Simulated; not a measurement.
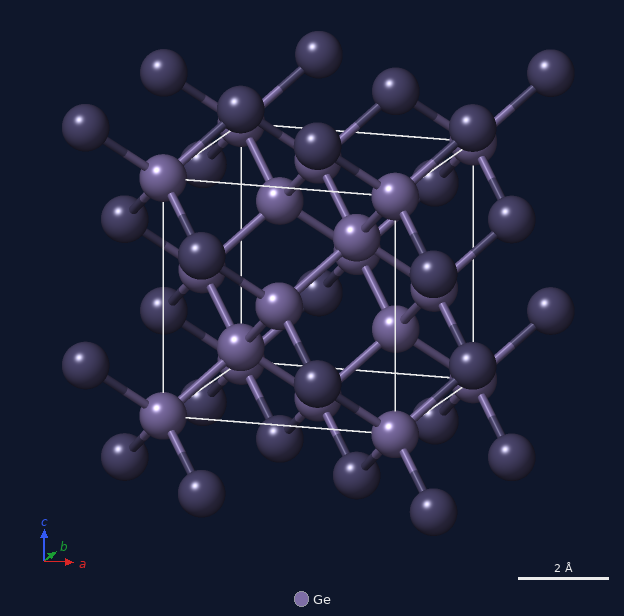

This ball-and-stick model is shown slightly off an axis. The edges of the conventional unit cell are marked. Periodic images bonded to atoms of the box are shown as well, in fainter colours.

Ge, diamond, space group Fd-3m (No. 227), a = 5.463 Å, b = 5.463 Å, c = 5.463 Å, α = 90.00°, β = 90.00°, γ = 90.00°. Starting structure: a structure type filled with this element by a generator (whether the element takes this form wasn't checked). The cell was then strained or its atoms displaced on purpose. It went into a calculation with the program.

This one geometry was computed with an electronic-structure code (DFT, plane waves, PAW) at three levels of theory: PBE, r2SCAN and HSE06. It was relaxed with r2SCAN and then strained.

**Which level gives the highest pressure at this volume, and what does that say about its equilibrium volume?**

Highest: PBE (13.7 GPa), which points to the largest equilibrium volume. Lowest, with the smallest volume: r2SCAN (10.6 GPa). Levels within 0.5 GPa of each other can't be told apart.

**How does the band gap change with the level of theory?**

PBE: a gap of 0.42 eV, indirect; r2SCAN: a gap of 0.65 eV, indirect; HSE06: a gap of 1.03 eV, indirect.

**Collect the results in a table.**

| level | cutoff (eV) | k-mesh of the run's cell | gap (eV) | pressure (GPa) |
| --- | --- | --- | --- | --- |
| PBE | 420 | 8×8×8 | 0.42 | 13.7 |
| r2SCAN | 500 | 8×8×8 | 0.65 | 10.6 |
| HSE06 | 420 | 6×6×6 | 1.03 | 11.4 |

Gaps are taken on the k-mesh, the band path or extra points of each run.

Wall-clock times with 2 atoms in the input: PBE single point, 0.52 s; r2SCAN single point, 0.99 s; HSE06 single point, 25 s. They ran on 4 threads (processor not recorded). The times give a sense of scale, and aren't a controlled comparison. The program was a development build.
